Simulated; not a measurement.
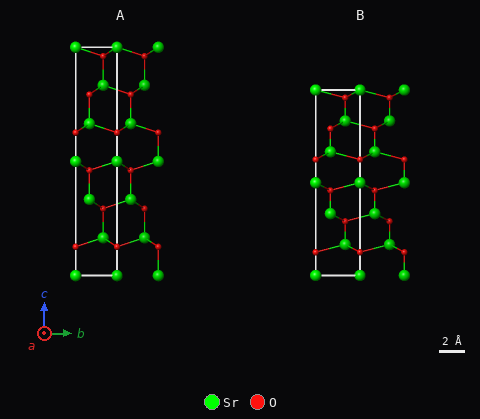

Two geometries of solid SrO (a generated structure, set up in P6_3mc), drawn at one scale. One is the start of a relaxation, the other its converged end. A ball-and-stick model of the cell of the calculation, repeated 1 × 2 × 1 with one cell outlined, seen along the a axis.

Method: DFT PBEsol, scalar-relativistic, plane waves, PAW. (plane-wave cutoff 420 eV; k-point mesh 9 × 9 × 2; occupations gaussian; smearing width 0.02 eV; no spin polarisation; cell and atoms relaxed; force threshold 0.01 eV/Å; at most 45 steps)

Which one is relaxed?

Structure A is the relaxed one. Case: stacking ABCACB. The largest moves relative to the cell, 0.036 Å, are those of O atoms. Largest moves by element: O 0.036 Å, Sr 0.034 Å. The volume changes by +6.9 %, with a = b 4.235 → 3.947 Å (−6.8 %), c 15.329 → 18.876 Å (+23.1 %). Near-neighbour distances that change, for instance: O–Sr 1.916 → 2.407 Å, O–Sr 1.916 → 2.381 Å, Sr–Sr 3.536 → 3.904 Å, Sr–Sr 3.536 → 3.882 Å. Among the angles between lasting bonds that change: Sr–O–Sr 104.6° → 108.5°, O–Sr–O 104.6° → 108.5°, O–Sr–O 113.8° → 110.4°. The space group stays P6_3mc (No. 186). The energy falls by 535 meV per atom in 12 accepted moves (15 points after the start). Largest force component: 5.8 eV/Å at the start, 0.00091 eV/Å at the end. The pressure goes from 14.40 to 0.00 GPa. At 3 points the geometry stayed and the basis and grid were re-selected for the new cell (energy shift of 15.6 meV per atom at most each time). Cost: 3.2 min on 1 thread of AMD EPYC 9R45 96-Core Processor (Zen 5), with other jobs on the host, peak memory 0.63 GiB.
